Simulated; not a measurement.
A periodic structure is given below.

```
CELL_PARAMETERS angstrom
5.52069 0.00000 0.00000
0.00000 5.52069 0.00000
0.00000 0.00000 5.52069
ATOMIC_POSITIONS crystal
Zn 0.00000 0.00000 0.00000
S 0.25000 0.25000 0.75000
Zn 0.00000 0.50000 0.50000
S 0.25000 0.75000 0.25000
Zn 0.50000 0.00000 0.50000
S 0.75000 0.25000 0.25000
Zn 0.50000 0.50000 0.00000
S 0.75000 0.75000 0.75000
```

Describe what this structure looks like.

Answer. The solid is ZnS. The structure has F-43m (No. 216) symmetry and a face-centred cubic lattice. The structure is of the kind named zinc blende (sphalerite type). It has 8 atoms to the cell (4 Zn, 4 S). The Zn atoms are each bonded to four S in a tetrahedral arrangement at 2.39 Å. S is coordinated by four Zn in a tetrahedral arrangement at 2.39 Å. The bonds build a three-dimensional framework.

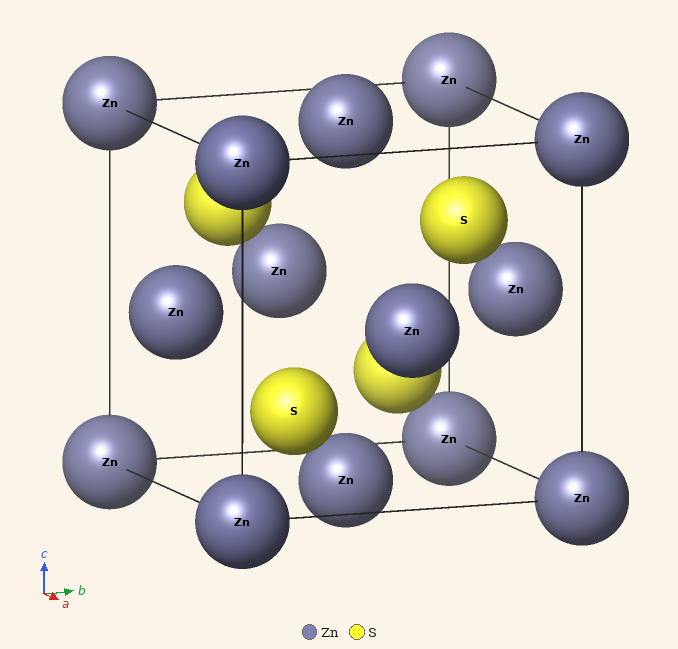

The figure gives a spheres-only picture of the atoms, viewed slightly off an axis. The lines enclose the conventional unit cell; boundary atoms appear with their images.

The model was built from a structure as deposited in the Crystallography Open Database. The cell was then strained or its atoms displaced on purpose. The atoms were relaxed in a fixed cell with the program, DFT, PBE, plane-wave PAW, scalar-relativistic.

Timing: the run behind this (2 atoms in its input) took 5.1 s of wall time on one thread of Intel Xeon 6975P-C (Granite Rapids), with a peak memory of 0.44 GiB. Command: `dft run input.yaml --threads 1 --pin off --max-ram 3072MiB --backend cpu --events-out ev --progress --plain --runs-dir out`. The host was shared, and the program was a development build.
